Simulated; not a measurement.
# Calculations on Al48O73

## 1. Relaxation

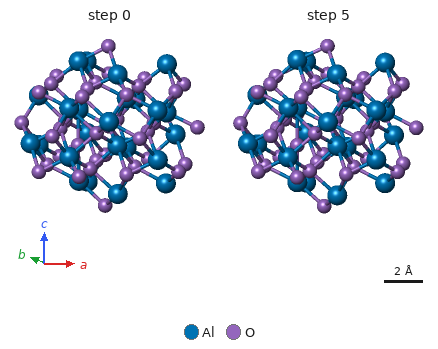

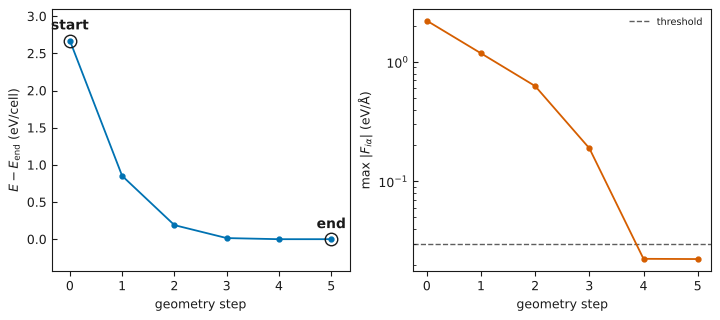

First and last geometry of a relaxation of a defect cell of composition Al48O73 (cell charge +1), with the history of the run. A ball-and-stick model of the atoms within 5.0 Å of the atom that moves most (axes of the cell of the calculation), seen from a free direction.

All numbers below come from an electronic-structure code, DFT, PBEsol, PAW, plane waves. Settings: plane-wave cutoff 420 eV; k-point mesh 1 × 1 × 1; mesh shifted by (0.25, 0.25, 0.25); collinear spin; atoms relaxed in a fixed cell; force threshold 0.03 eV/Å; at most 80 steps.

What do the curves and the structures tell?

It converged. Over 5 geometry steps the energy falls by 2.673 eV per cell of the calculation. Largest force component: 2.2 eV/Å at the start, 0.022 eV/Å at the end. The largest move is that of an O atom, 0.14 Å along [3 −1 2]. Largest moves by element: O 0.14 Å, Al 0.11 Å. The lattice vectors keep their values. Among the contacts that change: Al–O 1.907 → 2.025 Å, Al–O 1.849 → 1.955 Å, Al–O 2.060 → 1.970 Å, Al–O 2.031 → 1.943 Å. Bond angles that change, for instance: Al–O–Al 130.6° → 137.5°, Al–O–Al 173.5° → 179.9°, O–Al–O 89.5° → 95.3°.

Limits of the set-up: the cell is charged, on a uniform background, and energies carry no finite-size correction.

## 2. Relaxation

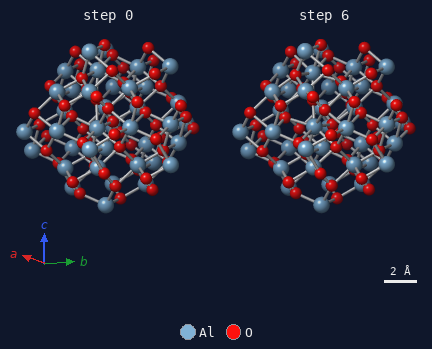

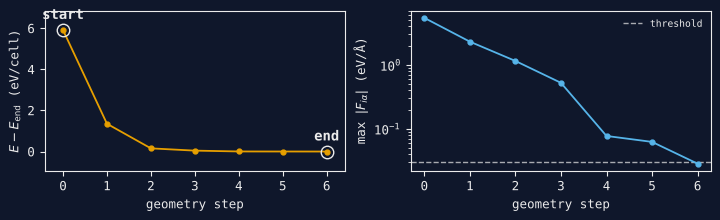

First and last geometry of a relaxation of a defect cell of composition Al₄₈O₇₃ (cell charge −1), with the history of the run. A ball-and-stick model of the atoms within 5.8 Å of the atom that moves most (axes of the cell of the calculation (origin shifted)), seen from a free direction.

Computed with an electronic-structure code, DFT, PBEsol, PAW, plane waves. (plane-wave cutoff 420 eV; k-point mesh 1 × 1 × 1; mesh shifted by (0.25, 0.25, 0.25); collinear spin; atoms relaxed in a fixed cell; force threshold 0.03 eV/Å; at most 80 steps)

Q: Did the run converge, and what did it change?

A: It converged. The atom that moves furthest is an O atom (0.30 Å along [−2 1 −1]). By element the largest moves are O 0.30 Å, Al 0.18 Å. The cell stays as it was. Among the contacts that change: Al–O 1.902 → 2.094 Å, Al–O 1.956 → 1.781 Å, Al–O 2.002 → 1.851 Å, Al–O 1.925 → 2.063 Å. Among the angles between lasting bonds that change: Al–O–Al 132.9° → 117.5°, O–Al–O 92.8° → 108.0°, O–Al–O 89.5° → 104.4°. The energy falls by 5.915 eV per cell of the calculation in 6 geometry steps. The largest force component goes from 5.5 to 0.029 eV/Å.

```json
{"step": "0", "E − E(0), meV/atom": "0.00", "largest force component, eV/Å": "5.4573"}
{"step": "1", "E − E(0), meV/atom": "-37.71", "largest force component, eV/Å": "2.3156"}
{"step": "2", "E − E(0), meV/atom": "-47.61", "largest force component, eV/Å": "1.1551"}
{"step": "3", "E − E(0), meV/atom": "-48.53", "largest force component, eV/Å": "0.5251"}
{"step": "4", "E − E(0), meV/atom": "-48.86", "largest force component, eV/Å": "0.0774"}
{"step": "5", "E − E(0), meV/atom": "-48.88", "largest force component, eV/Å": "0.0625"}
{"step": "6", "E − E(0), meV/atom": "-48.89", "largest force component, eV/Å": "0.0285"}
```

Limits of the set-up: the cell is charged, on a uniform background, and energies carry no finite-size correction.

## 3. Defect

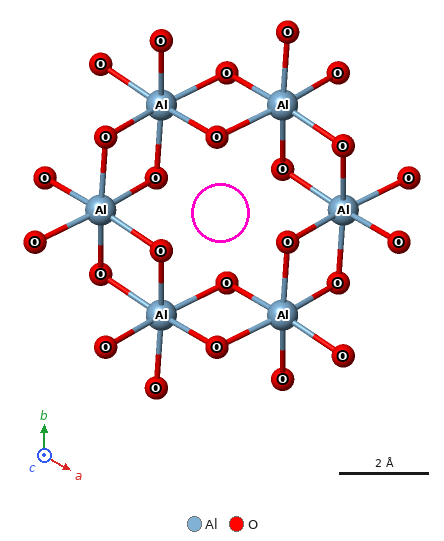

Perfect Al2O3. The picture is a ball-and-stick view of the atoms within 4.6 Å of one point, in a slice 3.4 Å thick across the line of sight, seen along the c axis.

These are results of an electronic-structure code, DFT, PBEsol, PAW, plane waves, not measurements. (plane-wave cutoff 420 eV; k-point mesh 1 × 1 × 1; mesh shifted by (0.25, 0.25, 0.25); collinear spin) Fermi-Dirac smearing of 0.01 eV. A uniform background neutralises the charged cell. The axes drawn are those of the host's conventional cell.

An extra oxygen atom is put between the host's atoms (an interstitial) at the ringed place, in charge state +1. The supercell has 120 sites, and the atoms are relaxed at the host's cell.

Predict the relaxed surroundings of the defect.

Answer. The O atom starts at a place that has, in the undisturbed host, about 6 O at 1.93 to 2.04 Å, 2 Al at 1.93 Å around it and ends with 2 Al at 2.01 Å, 6 O at 2.09 to 2.10 Å. Of the host's atoms, an oxygen atom moves furthest from its site, by 0.12 Å. The O atom itself moves about 0.09 Å from where it was put, the exact value depending on how a shift of the host is counted. The cell's net moment is 3.00 μB.

The relaxed defect, seen from the same direction:

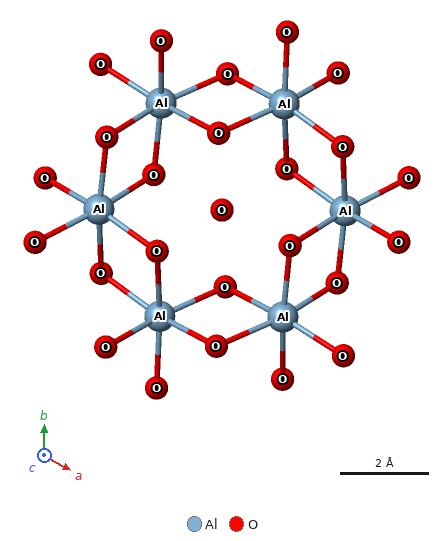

Limits of the set-up: the cell is charged, on a uniform background, and energies carry no finite-size correction.

Timing: of two timed runs behind this (inputs of 121 atoms), the shorter needed 13 s of wall time and the longer 18 s, on one NVIDIA GB300 GPU, with 8 threads of Arm Neoverse V2. Of these: PBEsol relaxation, 18 s. Launch command: `dft run in.yaml --threads 8 --pin off --max-ram 118750MiB --runs-dir r --events-out ev --progress --plain --backend cuda --devices 0,`. The machines were shared, so the times are rough. The program was a development build.
